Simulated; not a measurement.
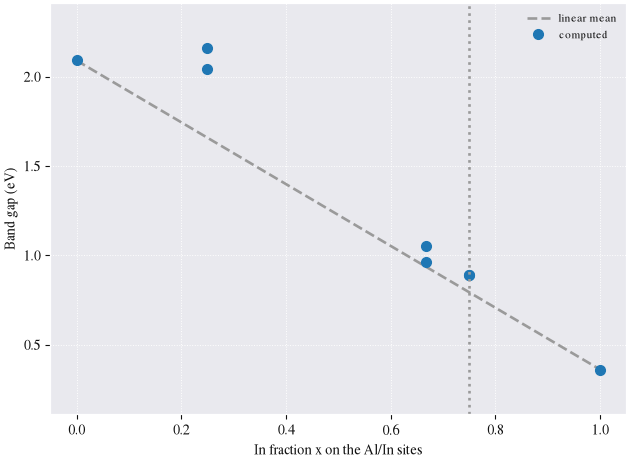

Band gap against composition for ordered alloys between AlAs (x = 0) and InAs (x = 1) on the zincblende lattice, each cell relaxed with r2SCAN. Gaps are the smallest over the k points computed, and direct or indirect in the zone of each ordered cell. Method: HSE06, built-in PAW set, no spin polarisation, no spin-orbit coupling.

| cell | x | atoms | space group | volume (Å³/atom) | gap (eV) | kind |
| --- | --- | --- | --- | --- | --- | --- |
| AlAs | 0.00 | 2 | F-43m | 22.88 | 2.09 | indirect |
| Al₃InAs₄ | 0.25 | 8 | I-42m (famatinite order) | 24.11 | 2.16 | nearly direct |
| Al₃InAs₄ | 0.25 | 8 | P-4m2 | 24.16 | 2.04 | nearly direct |
| AlIn₂As₃ | 0.67 | 6 | P3m1 | 26.52 | 0.96 | direct |
| AlIn₂As₃ | 0.67 | 6 | I-4m2 | 26.46 | 1.05 | direct |
| AlIn₃As₄ | 0.75 | 8 | Pmm2 | 26.94 | 0.89 | direct |
| AlIn₃As₄ | 0.75 | 8 | P-4m2 | 26.95 | 0.89 | direct |
| InAs | 1.00 | 2 | F-43m | 28.50 | 0.36 | direct |

### Estimate the gap of AlIn₃As₄ (x = 0.75, 8 atoms, space group P-43m, luzonite order).

The linear mean of the end compounds is 0.79 eV; the mean bowing of the other cells, −1.1 eV, turns it into 0.99 eV. The run gives 0.96 eV (direct), 0.17 eV over the mean: a bowing parameter b = (mean − gap)/[x(1 − x)] of −0.9 eV.

The end compounds differ in kind (AlAs indirect, InAs direct), so a band edge changes place along the series and b mixes that crossover with true bowing. The end compounds differ by 7.6 % in lattice parameter (cube root of the volume). Small ordered cells aren't random alloys; their gaps depend on the ordering. The PAW data sets were made with another functional. Spin-orbit coupling is left out, which matters for In and As. AlAs, Al₃InAs₄, AlIn₂As₃ and AlIn₃As₄: the k mesh is thin for exact exchange. Al₃InAs₄, AlIn₂As₃ and AlIn₃As₄: the cell was built by a generator and needn't be a form met in nature.

Run times: 9 timed runs behind this (HSE06 single point; inputs of 2 to 8 atoms) took 25 s to 5.4 min of wall time each (median 2.8 min), on 2 to 4 threads of various AMD EPYC, Arm Neoverse and Intel Xeon processors, plus one NVIDIA H100 GPU for 2 of the runs. Launch command of the longest: `dft run input.yaml --threads 4 --pin off --max-ram 6451MiB --backend cpu --events-out ev --progress --plain --runs-dir out`. The hosts were shared, and the program was a development build.
